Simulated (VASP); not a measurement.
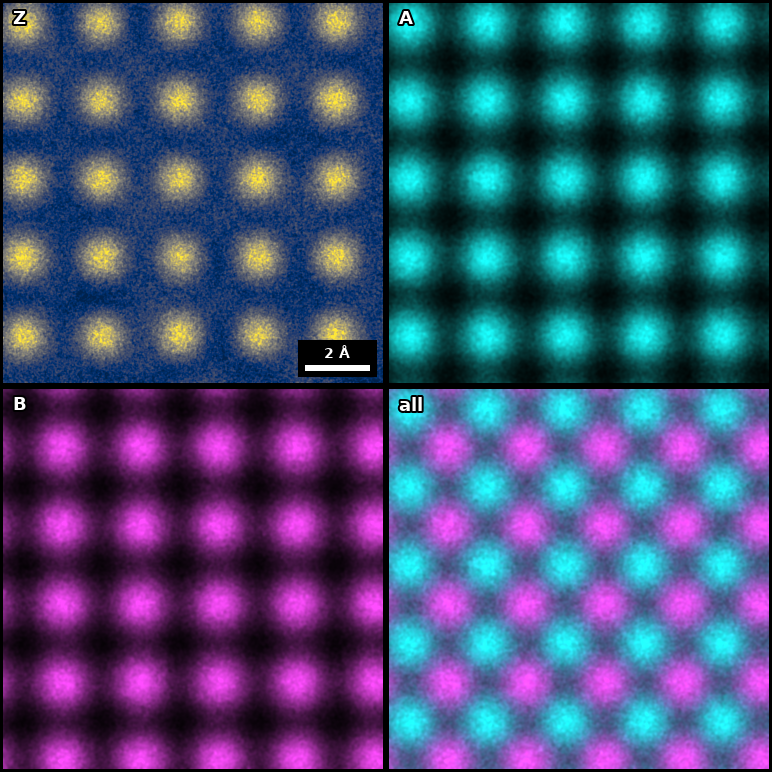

CuF (P4/mmm, No. 123) along [001]. Panel Z: Simulation: incoherent imaging, intensity Z^1.7 per atom, probe width 1.19 Å, thin sample. The probe carries 25 % of its weight in a tail 2.5 times as wide. Shot noise and the speckle of an amorphous layer were added. The other panels are simulated element maps (the number of atoms of one element along the beam, blurred by 1.5 Å, with counting noise; each on its own scale, no channelling); the last overlays them. Structure used: a computer-made cell, not a measured one.

```cif
data_structure
_symmetry_space_group_name_H-M 'P4/mmm'
_symmetry_Int_Tables_number 123
_cell_length_a 2.4710
_cell_length_b 2.4710
_cell_length_c 3.4165
_cell_angle_alpha 90.000
_cell_angle_beta 90.000
_cell_angle_gamma 90.000
_cell_volume 20.86
loop_
_atom_site_label
_atom_site_type_symbol
_atom_site_symmetry_multiplicity
_atom_site_Wyckoff_symbol
_atom_site_fract_x
_atom_site_fract_y
_atom_site_fract_z
_atom_site_occupancy
Cu1 Cu 1 a 0.00000 0.00000 0.00000 1
F1 F 1 d 0.50000 0.50000 0.50000 1
```

### Which element does each lettered map show?

A: Cu, B: F. The projected cell (2.47 × 2.47 Å, 90°) holds 2 columns: 1 of Cu and 1 of F. No column is shared by two of the mapped elements.

Cost: the PBE single point behind this (2 atoms in its input) took 36 s of wall time on one MPI rank of Intel Xeon Platinum 8259CL (Skylake/Cascade Lake). The command was `mpirun -np 1 vasp_std > vasp.out`. The host was shared with other jobs, which can slow a run.
